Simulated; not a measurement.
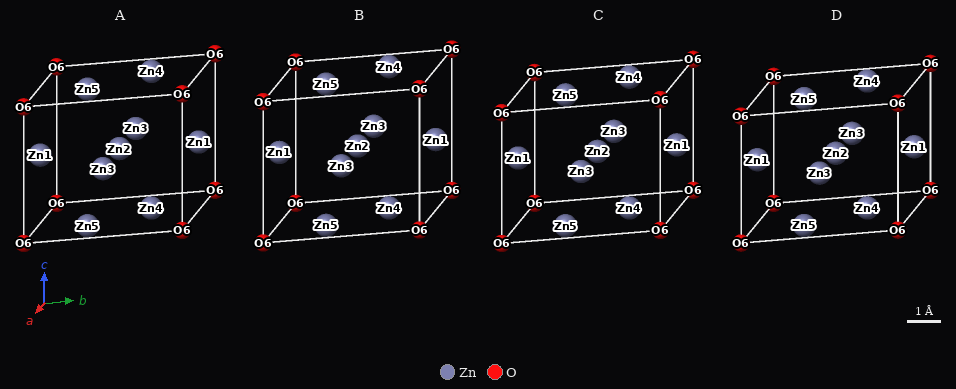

4 geometries from one relaxation of solid Zn5O (a generated structure, set up in P6/mmm) (coarse preliminary run), in shuffled order. Style: ball-and-stick. Shown: the cell of the calculation, slightly off an axis.

These are results of DFT PBE, scalar-relativistic, plane waves, PAW, not measurements. Settings: plane-wave cutoff 420 eV; k-point mesh 6 × 6 × 4; occupations gaussian; smearing width 0.1 eV; collinear spin; cell and atoms relaxed; force threshold 0.04 eV/Å; at most 70 steps.

Order the frames from highest to lowest energy.

Answer. D, C, A, B. They are steps 0, 1, 2, 7, at +72.3 meV per atom, +29.2 meV per atom, +7.8 meV per atom relative to the last. The atoms keep their places relative to the cell (all moves are under 0.005 Å). The drawn cell changes as follows: a = b 5.019 → 5.000 Å (−0.4 %), c 3.967 → 4.416 Å (+11.3 %); the volume changes by +10.5 %. The space group stays P6/mmm (No. 191). The energy falls by 72.3 meV per atom in 5 accepted moves (7 points after the start). All forces vanish by symmetry, so only the cell relaxes. The pressure goes from 10.08 to 0.03 GPa. The SCF was repeated twice at an unchanged geometry on a basis and grid sized afresh for the cell, which shifted the energy by 4.8 meV per atom at most. The run took 3.5 min on 1 thread of Intel(R) Xeon(R) Processor @ 2.50GHz (Skylake/Cascade Lake) (shared host), peak memory 0.48 GiB.

Limits of the set-up: the k-point mesh may be coarse for a cell with partly filled bands; without a dispersion correction the spacing of layers or molecules that only dispersion holds together is unreliable.
